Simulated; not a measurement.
Geometry relaxation of Te

System: Te (1 atom in the cell).
Method: DFT, PBE, PAW with the program's default frozen-core files, scalar-relativistic, no spin polarisation.

The structure was built on a prototype by a generator; it need not be a known phase. It belongs to a series of runs on one base structure; here: cell relaxed at zero pressure. Figures and captions count atoms from 1; the log counts them from 0 in places.

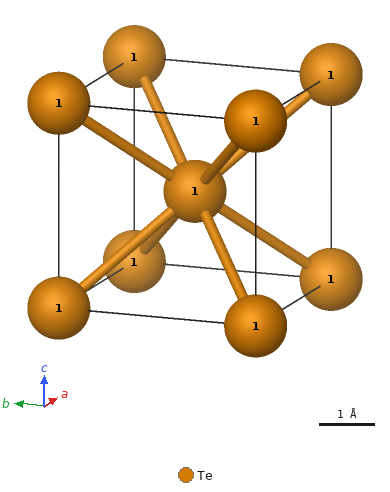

Figure 1. The input geometry (ball-and-stick view of the cell 2 times as large as that of the calculation, set on its symmetry axes, seen at an oblique angle; atoms are numbered from 1 in the order of the input).

**Key numbers**

| quantity | value |
| --- | --- |
| outcome | converged |
| space group (tolerance 0.01 Å) | Im-3m (229) |
| electrons treated | 16 |
| free energy | −6979.6414 eV |
| Fermi energy | 11.152 eV |
| pressure | 0.00 GPa |
| final volume | 28.58 Å³ |
| largest force (length of the vector) at the end | under 0.001 eV/Å |
| final cell | a = 3.336 Å, b = 3.336 Å, c = 3.336 Å, α = 109.47°, β = 109.47°, γ = 109.47° |
| hardware | 1 thread of Intel Xeon @ 2.50GHz (Skylake/Cascade Lake), 12 GiB of memory available, shared host |
| wall time | 8.9 s |
| peak memory | 0.39 GiB |

**The input**
```yaml
crystal:
  lattice:
    - [-1.9354383203, 1.9354383203, 1.9354383203]
    - [1.9354383203, -1.9354383203, 1.9354383203]
    - [1.9354383203, 1.9354383203, -1.9354383203]
  atoms:
    - { symbol: Te, position: [0.0, 0.0, 0.0] }
kpoints:
  mp_grid: { grid: [15, 15, 15] }
scf:
  occupations: { method: fermi_dirac, width: 0.05 }
hamiltonian:
  xc: pbe
  pseudopotentials: { kind: paw }
output:
  forces: true
  stress: true
  write_density: true
  write_potential: true
  elf: true
  volumetric_format: npy
relax:
  f_tol: 0.005
  max_steps: 40
  cell: {}
```

Command:
```bash
dft run input.yaml --threads 1 --pin off --max-ram 3584MiB --backend cpu --events-out ev --progress --plain --runs-dir out
```

**Log**
```
Engine: dft, x86_64-unknown-linux-gnu
Pseudopotentials: kind: paw
Pseudopotential: Te, paw, valence charge 16, recommended cutoff 420 eV (normal), Te.paw
Functional definition: PBE
  parameter kappa = 0.804
  parameter beta = 0.06672455060314922
  exchange = pbe_x(kappa = kappa, mu = beta*pi^2/3)
  correlation = pbe_c(beta = beta)
Crystal: 1 atoms, lattice volume = 29.000 Å³
Basis set: ecut = 420 eV, 555 PW (Γ), exchange–correlation on 48×48×48 points (8 copies of the dense FFT grid, shifted against one another)
Bands: 12, of which v1, the nominal top of the filled ones, is band 8 counted from 1 (7 counted from 0)
Symmetry: 48 space group operations
Space group: Im-3m (ITA 229), of the structure as read, at distance tolerance 3.1e-5 Å
k-points: 120 of 3375
Non-local potential: Te, projectors of the file, l = 0: 2, l = 1: 2, l = 2: 2, l = 3: 2
PAW form: soft (Blöchl's): semilocal exchange-correlation on the pseudo side does not see the compensation charge
PAW one-centre angular grid: Te, 590 points (default); XC on 64 Gauss nodes
Initial density: superposition of atomic densities (neutral atoms: chi_scale 0, normalization atom), corrected by the library's trained network
Initial wavefunctions: pseudopotential atomic-orbital guess
Functional: x = pbe(κ = 0.804, μ = 0.2195149727645171), c = pbe(β = 0.06672455060314922)
SCF iter   1: F=—  HF=-6979.640624 eV  |F-HF|=—  |Δ(HF+E_count)|=         —  Δρ=9.16e-4  dr2=1.55e-4  ethr=1.77e-3  ⟨swp⟩=5.3  Hψ=8780  notcnv=0
preconditioner: auto → Kerker (q_TF=auto, 2.471 Å⁻¹)  [metal: Δε(μ)=0.018 eV  Ē_g=12.358 eV  σ=0.050 eV  W_gap=0.09  n_scr=12 (ndim 8)  ℏωp=16.9 eV  f_vac=0.000  D(μ)=1.17/eV (n_scr^D=12)]
SCF iter   2: F=—  HF=-6979.640339 eV  |F-HF|=—  |Δ(HF+E_count)|=   2.84e-4  Δρ=4.93e-4  dr2=2.66e-5  ethr=9.66e-7  ⟨swp⟩=2.1  Hψ=3326  notcnv=0
SCF iter   3: F=—  HF=-6979.640389 eV  |F-HF|=—  |Δ(HF+E_count)|=   4.92e-5  Δρ=3.00e-4  dr2=1.02e-5  ethr=1.66e-7  ⟨swp⟩=2.8  Hψ=2253  notcnv=0
SCF iter   4: F=—  HF=-6979.640419 eV  |F-HF|=—  |Δ(HF+E_count)|=   3.08e-5  Δρ=3.50e-5  dr2=2.72e-7  ethr=6.40e-8  ⟨swp⟩=2.1  Hψ=1888  notcnv=0
iter 5 did not close the SCF: its close was put off for the readings that it lacked (scf_convergence_deferred on its scf_iter line)
SCF iter   5: F=-6979.640420 eV  HF=-6979.640420 eV  |F-HF|=1.23e-8  |Δ(HF+E_count)|=   1.09e-7  Δρ=9.07e-6  dr2=1.63e-8  ethr=1.70e-9  ⟨swp⟩=2.0  Hψ=2390  notcnv=0
SCF iter   6: F=-6979.640420 eV  HF=-6979.640420 eV  |F-HF|=6.37e-11  |Δ(HF+E_count)|=   1.48e-8  Δρ=9.83e-7  dr2=2.02e-10  ethr=1.02e-10  ⟨swp⟩=5.4  Hψ=7059  notcnv=0
SCF 1 converged in 6 iterations: F = -6979.640420 eV  dr2 = 2.02e-10
  greatest PAW one-centre occupation: 0.998 electrons in one spin orbital (limit 2), on the Te atom at site 0 (counted from 0), in its partial waves of l = 2
relax step   1: F+E_penalty+E_count = -6979.64041959 eV  Δ(F+E_penalty+E_count) = +0.000e0 eV  max|allowed force component| = 0.000e0 eV/Å  Δτ_max = 0.0000 Å  P = -0.756 GPa  Ω = 29.000 Å³  (6 SCF iters, dr2 threshold 1.00e-7 eV, accepted)
Crystal: 1 atoms, lattice volume = 28.519 Å³
Initial density: handed on by an earlier stage of this run
Initial wavefunctions: those handed on with the density
iter 1 solved again at ethr=1.18e-7 eV; its pass at ethr=3.10e-3 eV (dr2=1.89e-5 eV) is discarded
SCF iter   1: F=—  HF=-6979.641500 eV  |F-HF|=—  |Δ(HF+E_count)|=         —  Δρ=1.68e-4  dr2=8.40e-6  ethr=1.18e-7  ⟨swp⟩=3.0  Hψ=12778  notcnv=0
preconditioner: auto → Kerker (q_TF=auto, 2.478 Å⁻¹)  [metal: Δε(μ)=0.035 eV  Ē_g=12.444 eV  σ=0.050 eV  W_gap=0.17  n_scr=12 (ndim 8)  ℏωp=17.0 eV  f_vac=0.000  D(μ)=1.14/eV (n_scr^D=12)]
SCF iter   2: F=—  HF=-6979.641502 eV  |F-HF|=—  |Δ(HF+E_count)|=   1.99e-6  Δρ=1.18e-4  dr2=4.10e-6  ethr=5.25e-8  ⟨swp⟩=1.0  Hψ=1440  notcnv=0
SCF iter   3: F=—  HF=-6979.641502 eV  |F-HF|=—  |Δ(HF+E_count)|=   8.34e-7  Δρ=2.13e-5  dr2=1.52e-7  ethr=2.56e-8  ⟨swp⟩=1.0  Hψ=1454  notcnv=0
SCF iter   4: F=-6979.641503 eV  HF=-6979.641503 eV  |F-HF|=8.54e-9  |Δ(HF+E_count)|=   5.87e-8  Δρ=6.06e-6  dr2=4.55e-9  ethr=6.25e-10  ⟨swp⟩=8.3  Hψ=7240  notcnv=0
SCF 2 converged in 4 iterations: F = -6979.641503 eV  dr2 = 4.55e-9
relax step   2: F+E_penalty+E_count = -6979.64150251 eV  Δ(F+E_penalty+E_count) = -1.083e-3 eV  max|allowed force component| = 0.000e0 eV/Å  Δτ_max = 0.0000 Å  P = +0.110 GPa  Ω = 28.519 Å³  energy of the carried Pulay correction = +9.183e-5 eV  (4 SCF iters, dr2 threshold 1.00e-7 eV, accepted)
Crystal: 1 atoms, lattice volume = 28.579 Å³
iter 1 solved again at ethr=4.18e-9 eV; its pass at ethr=3.10e-3 eV (dr2=6.69e-7 eV) is discarded
SCF iter   1: F=—  HF=-6979.641510 eV  |F-HF|=—  |Δ(HF+E_count)|=         —  Δρ=2.30e-5  dr2=1.28e-7  ethr=4.18e-9  ⟨swp⟩=3.0  Hψ=12099  notcnv=0
preconditioner: auto → Kerker (q_TF=auto, 2.477 Å⁻¹)  [metal: Δε(μ)=0.035 eV  Ē_g=12.432 eV  σ=0.050 eV  W_gap=0.17  n_scr=12 (ndim 8)  ℏωp=17.0 eV  f_vac=0.000  D(μ)=1.15/eV (n_scr^D=12)]
SCF iter   2: F=—  HF=-6979.641511 eV  |F-HF|=—  |Δ(HF+E_count)|=   1.27e-6  Δρ=1.57e-5  dr2=6.12e-8  ethr=7.99e-10  ⟨swp⟩=1.0  Hψ=1440  notcnv=0
SCF iter   3: F=-6979.641511 eV  HF=-6979.641511 eV  |F-HF|=7.14e-10  |Δ(HF+E_count)|=   1.67e-8  Δρ=2.78e-6  dr2=2.42e-9  ethr=1.90e-10  ⟨swp⟩=7.4  Hψ=6599  notcnv=0
SCF 3 converged in 3 iterations: F = -6979.641511 eV  dr2 = 2.42e-9
relax step   3: F+E_penalty+E_count = -6979.64151096 eV  Δ(F+E_penalty+E_count) = -8.447e-6 eV  max|allowed force component| = 0.000e0 eV/Å  Δτ_max = 0.0000 Å  P = -0.003 GPa  Ω = 28.579 Å³  energy of the carried Pulay correction = +8.017e-5 eV  (3 SCF iters, dr2 threshold 3.04e-8 eV, accepted)
Initial wavefunctions: pseudopotential atomic-orbital guess (no wavefunctions were taken with the density)
iter 1 solved again at ethr=2.31e-7 eV; its pass at ethr=3.10e-3 eV (dr2=3.69e-5 eV) is discarded
SCF iter   1: F=—  HF=-6979.641434 eV  |F-HF|=—  |Δ(HF+E_count)|=         —  Δρ=1.35e-5  dr2=8.85e-9  ethr=2.31e-7  ⟨swp⟩=3.0  Hψ=12344  notcnv=0
eigensolver tolerance schedule: the retry pair's looser diagonalisation over-reported the residual by 4165.32 of it (diagonalisation noise at 0.45 of the residual, at the tolerance the schedule requests for it); recorded, not acted on — ethr = c·dr2/N_el stays at c = 1.0e-1
SCF iter   2: F=—  HF=-6979.641436 eV  |F-HF|=—  |Δ(HF+E_count)|=   2.03e-6  Δρ=6.86e-6  dr2=3.30e-9  ethr=5.53e-11  ⟨swp⟩=2.8  Hψ=2573  notcnv=0
SCF iter   3: F=—  HF=-6979.641436 eV  |F-HF|=—  |Δ(HF+E_count)|=   5.23e-9  Δρ=1.73e-6  dr2=6.12e-10  ethr=2.06e-11  ⟨swp⟩=2.8  Hψ=2382  notcnv=0
SCF iter   4: F=—  HF=-6979.641436 eV  |F-HF|=—  |Δ(HF+E_count)|=  1.26e-10  Δρ=3.42e-7  dr2=1.48e-11  ethr=3.83e-12  ⟨swp⟩=2.0  Hψ=1800  notcnv=0
SCF iter   5: F=-6979.641436 eV  HF=-6979.641436 eV  |F-HF|=0.00e0  |Δ(HF+E_count)|=  1.82e-11  Δρ=5.80e-8  dr2=9.87e-13  ethr=1.00e-12  ⟨swp⟩=6.4  Hψ=6730  notcnv=0
SCF 4 converged in 5 iterations: F = -6979.641436 eV  dr2 = 9.87e-13
relax step   4: F+E_penalty+E_count = -6979.64143610 eV  Δ(F+E_penalty+E_count) = +7.486e-5 eV  max|allowed force component| = 0.000e0 eV/Å  Δτ_max = 0.0000 Å  P = -0.003 GPa  Ω = 28.579 Å³  stress off target by 2.97e-3 GPa  SCF on the basis re-selected at this cell (its energy is not comparable with the rows above)  (5 SCF iters)
```

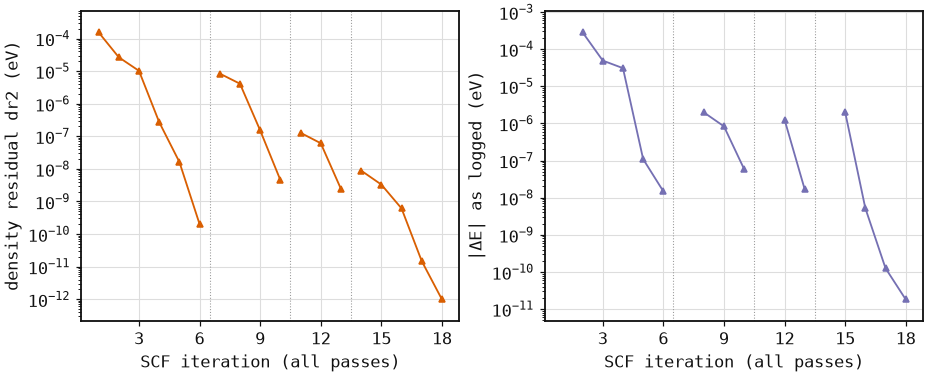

Figure 2. Convergence of the self-consistent field: density residual dr2 and size of the energy change against the SCF iteration. The dotted lines part the SCF passes of the relaxation: geometry steps, rejected trials and re-solves on a re-selected basis. The passes take 6, 4, 3 and 5 iterations.

```
basis re-selected at this cell: Δ(F+E_penalty+E_count) = +7.486e-5 eV, ΔP = +0.000 GPa vs the last step (what re-selecting the basis moved, of the pressure what is left beyond the Pulay correction that the steps carried, after the strain that the cell walked since its last selection, with what the two solves' SCF thresholds leave and, on support functions, any second-order correction that the steps lacked; it is no measure of the basis error at this ecutwfc). This SCF's stress stands 2.97e-3 GPa from its target on what of the cell is left free (relax.cell.stress_tol is 5.00e-2 GPa) and its largest allowed force component is 0.00e0 eV/Å (relax.f_tol is 5.00e-3 eV/Å): within both
SCF converged after 5 iterations
Free energy (F): -6979.641436 eV
Harris-Foulkes:  -6979.641436 eV  (|F-HF|=0.00e0)
Internal energy: -6979.632039 eV  (E = F + TS)
E sigma→0 (E₀):  -6979.636737 eV
Entropy (-TS):   -0.009398 eV (-9.398 meV/atom)
Fermi energy:    11.152119 eV
--- Per-component energies (eV) ---
  E_band       = -227.202851
  E_kinetic    = 180.005769
  E_local      = -1029.953604  (includes V_loc(G=0)·N_el)
  E_nonlocal   = -310.626749
  E_hartree    = 708.253164
  E_xc         = -124.121328
  E_vxc        = -103.904763  (∫ρ·V_xc dr)
  E_paw        = -4661.869762  (= ΣΔE_a)
  E_vpaw       = -379.229623  (= ΣTr[D̂ρ^β])
  E_aug_tail   = -0.000227  (compensation charges beyond the density's cutoff)
  E_ewald      = -1741.319302
  E_smearing   = -0.009398  (= −TS)
  E_closure    = 0.000000  (closes the sum)
  Σ components = -6979.641436   (vs F -6979.641436, Δ=0.00e0)
--- Forces (eV/Å), atoms counted from 1 ---
  atom   1  Te     0.00000000    -0.00000000     0.00000000
  max |Σ_I F_I| component: 1.22e-30 eV/Å
--- Stress (GPa, compression-positive) ---
       -0.002969       0.000000      -0.000000
       -0.000000      -0.002969       0.000000
       -0.000000       0.000000      -0.002969
  P = ⅓ Tr σ = -0.0030 GPa (-0.030 kbar)
--- Band table (eV; the first three rows and the last of 120) ---
  k-point 0: bands = ["-26.1139", "-26.1139", "-26.1139", "-26.0913", "-26.0913", "-2.6897", "14.0982", "14.0982", "14.0982", "20.9137", "21.3299", "21.3299"]
  k-point 1: bands = ["-26.1142", "-26.1132", "-26.1120", "-26.0917", "-26.0915", "-2.6095", "13.5198", "13.8953", "14.0579", "20.7142", "20.7960", "21.4705"]
  k-point 2: bands = ["-26.1151", "-26.1111", "-26.1064", "-26.0927", "-26.0918", "-2.3709", "12.1681", "13.3939", "13.9421", "19.6385", "19.9805", "22.0970"]
  k-point 119: bands = ["-26.1153", "-26.1150", "-26.0727", "-26.0727", "-26.0726", "2.4165", "8.1608", "8.2579", "8.2579", "14.1582", "14.3730", "27.4697"]
--- Relaxed structure (3 steps of the walk, 3 accepted, 1 SCFs on fresh bases) ---
  F+E_penalty+E_count = -6979.64143610 eV   max|allowed force component| = 0.000e0 eV/Å   (the final SCF, on the basis selected at the relaxed cell)
  cell:  # Å, volume = 28.5792 Å³
    - [-1.9260310108487289, 1.9260310108487289, 1.9260310108487289]
    - [1.9260310108487289, -1.9260310108487289, 1.9260310108487289]
    - [1.9260310108487289, 1.9260310108487289, -1.9260310108487289]
  atoms:
    - { symbol: Te, position: [0.0, 0.0, 0.0] }
```

**File rho_z.tsv**
```
# z_ang	rho[e/angstrom^3]
# format = dft-planar-average/11
# lattice	-1.926031011	1.926031011	1.926031011
# lattice	1.926031011	-1.926031011	1.926031011
# lattice	1.926031011	1.926031011	-1.926031011
# sites	1
# site	52	0.000000000	0.000000000	0.000000000
0.000000	1.434278e0
0.138999	1.368275e0
0.277999	1.188602e0
0.416998	9.427965e-1
0.555997	6.900426e-1
0.694997	4.803453e-1
0.833996	3.375898e-1
0.972995	2.549142e-1
1.111995	2.072529e-1
1.250994	1.745978e-1
1.389993	1.516145e-1
1.528992	1.381600e-1
1.667992	1.336952e-1
1.806991	1.381600e-1
1.945990	1.516145e-1
2.084990	1.745978e-1
2.223989	2.072529e-1
2.362988	2.549142e-1
2.501988	3.375898e-1
2.640987	4.803453e-1
2.779986	6.900426e-1
2.918986	9.427965e-1
3.057985	1.188602e0
3.196984	1.368275e0
```

**File v_z.tsv**
```
# z_ang	v_es[eV]	v_tot[eV]
# format = dft-planar-average/11
# xc	pbe
# density_cutoff_ev	1680
# datasets	Te=:simpson_from_first_knot:soft
# lattice	-1.926031011	1.926031011	1.926031011
# lattice	1.926031011	-1.926031011	1.926031011
# lattice	1.926031011	1.926031011	-1.926031011
# sites	1
# site	52	0.000000000	0.000000000	0.000000000
0.000000	1.103481e1	-1.193901e0
0.138999	1.068192e1	-1.485845e0
0.277999	9.757626e0	-2.219553e0
0.416998	8.604530e0	-3.046147e0
0.555997	7.628703e0	-3.571799e0
0.694997	7.165416e0	-3.497067e0
0.833996	7.398520e0	-2.706061e0
0.972995	8.319883e0	-1.271661e0
1.111995	9.689062e0	5.504358e-1
1.250994	1.107067e1	2.321934e0
1.389993	1.205459e1	3.604339e0
1.528992	1.256027e1	4.294083e0
1.667992	1.271666e1	4.512858e0
1.806991	1.256027e1	4.294083e0
1.945990	1.205459e1	3.604339e0
2.084990	1.107067e1	2.321934e0
2.223989	9.689062e0	5.504358e-1
2.362988	8.319883e0	-1.271661e0
2.501988	7.398520e0	-2.706061e0
2.640987	7.165416e0	-3.497067e0
2.779986	7.628703e0	-3.571799e0
2.918986	8.604530e0	-3.046147e0
3.057985	9.757626e0	-2.219553e0
3.196984	1.068192e1	-1.485845e0
```

**Trajectory as extended XYZ (Å, eV, eV/Å), 4 frames, from step=1 to step=4**
```
1
Lattice="-1.9354 1.9354 1.9354 1.9354 -1.9354 1.9354 1.9354 1.9354 -1.9354" Properties=species:S:1:pos:R:3:forces:R:3 step=1 energy=-6979.64042 pressure_GPa=-0.76
Te    0.0000    0.0000    0.0000    0.0000   0.0000   0.0000
1
Lattice="-1.9247 1.9247 1.9247 1.9247 -1.9247 1.9247 1.9247 1.9247 -1.9247" Properties=species:S:1:pos:R:3:forces:R:3 step=2 energy=-6979.64150 pressure_GPa=0.11
Te    0.0000    0.0000    0.0000    0.0000   0.0000   0.0000
1
Lattice="-1.9260 1.9260 1.9260 1.9260 -1.9260 1.9260 1.9260 1.9260 -1.9260" Properties=species:S:1:pos:R:3:forces:R:3 step=3 energy=-6979.64151 pressure_GPa=-0.00
Te    0.0000    0.0000    0.0000    0.0000   0.0000   0.0000
1
Lattice="-1.9260 1.9260 1.9260 1.9260 -1.9260 1.9260 1.9260 1.9260 -1.9260" Properties=species:S:1:pos:R:3:forces:R:3 step=4 energy=-6979.64144 pressure_GPa=-0.00
Te    0.0000    0.0000    0.0000    0.0000   0.0000   0.0000
```

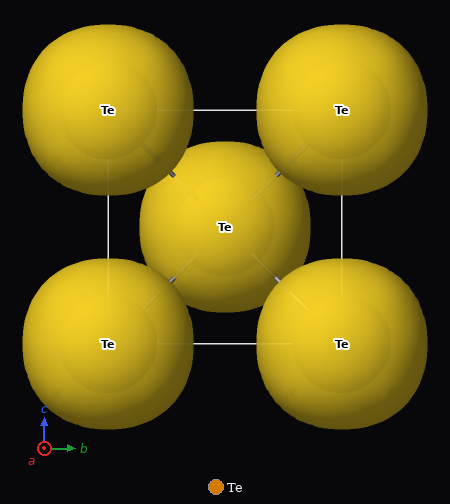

Figure 3. Isosurface of the ELF at 0.45 (yellow), seen along the a axis. Only the valence region is drawn (cores and ρ < 0.01 e/Å³ removed). Sticks mark near contacts. The outline is the cell set on symmetry axes. Values along the shortest contacts: Te–Te (3.34 Å): the ELF peaks at about 0.60 in the valence shell of Te, 1.3 Å from its nucleus, and drops to about 0.35 between the two atoms. The fields are those of the smooth PAW valence density.

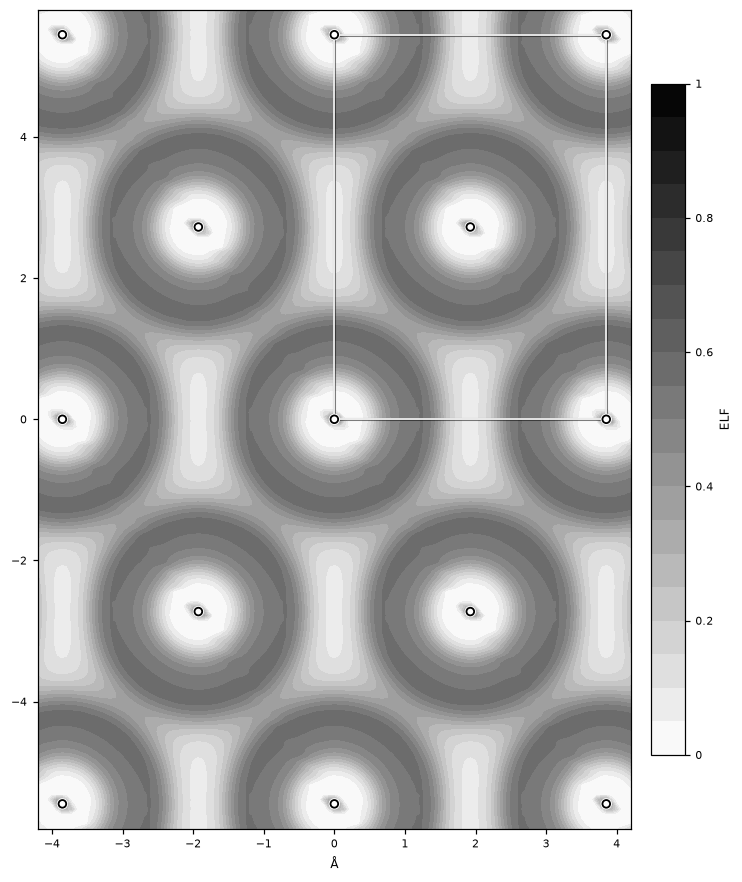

Figure 4. ELF on the (11̄0) plane of the conventional cell. Circles mark the nuclei in the plane (Te). Te–Te (3.34 Å): the ELF peaks at about 0.60 in the valence shell of Te, 1.3 Å from its nucleus, and drops to about 0.35 between the two atoms.
